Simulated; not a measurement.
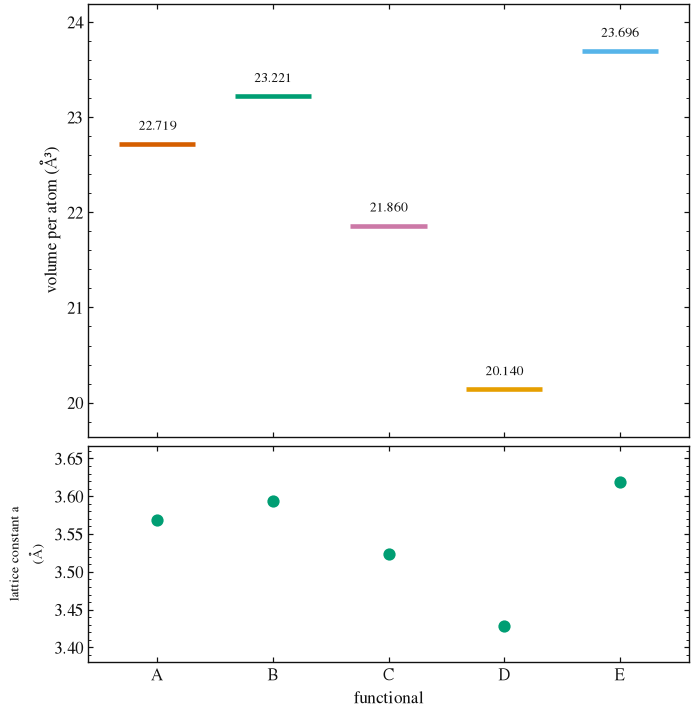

Plotted: volume per atom by functional, with the lattice constant a below, for RbH. The labels are replaced by letters. In alphabetical order the cases are: HSE06; LDA; PBE; PBEsol; r2SCAN.

How it was computed, with an electronic-structure code: relaxed lattice of one prototype by several density functionals, zero stress, symmetry kept, spin-unpolarised plane waves.

```tsv
setting	value
prototype	CsCl
atoms in cell	2
periodic directions	3
```

**Which letter stands for which functional?**

A: r2SCAN (22.7 Å³); B: HSE06 (23.2 Å³); C: PBEsol (21.9 Å³); D: LDA (20.1 Å³); E: PBE (23.7 Å³).

Time and hardware: 5 timed runs behind this (inputs of 2 atoms) took 2.8 to 22 s of wall time each (median 5.8 s), on 2 threads (processor not recorded). The program was a development build.
